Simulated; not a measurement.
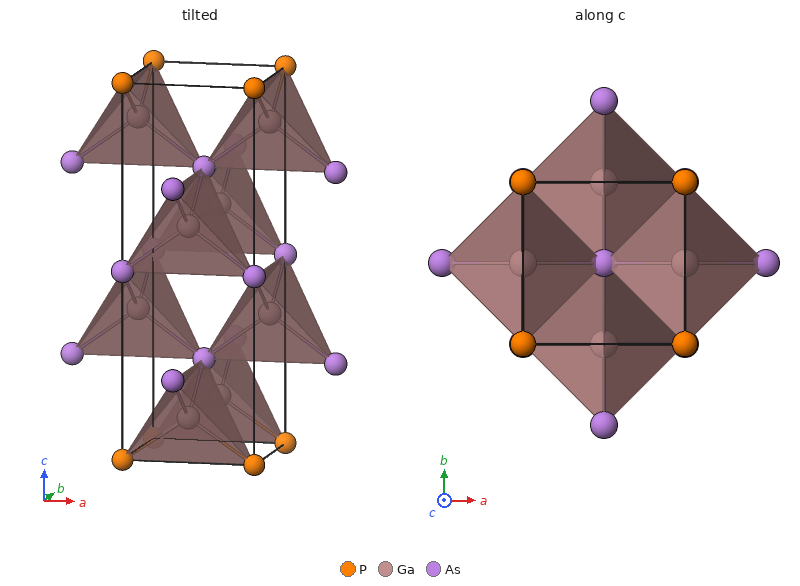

Crystal structure, polyhedral style, seen slightly off an axis and along the c axis. The box is the conventional unit cell; atoms on or close to its faces, edges and corners are drawn wherever they repeat. A few atoms beyond the faces are included.

Ga4As3P, space group P-4m2 (No. 115), a = 3.97 Å, b = 3.97 Å, c = 11.21 Å, α = 90.00°, β = 90.00°, γ = 90.00°.

Run with an electronic-structure code, difference of finished runs, DFT, HSE06, plane waves, PAW and these settings: E_cut = 420 eV.

**Predict the gap.**

A semiconductor at this level, with a gap of 1.69 eV.

Its origin is a structure type filled with these elements by a generator (whether the compound takes this form wasn't checked). Earlier steps of the study, as a rule a relaxation of our own, may have changed the cell and positions, so they can lie some per cent off the listed ones. A calculation with the program used it as input.
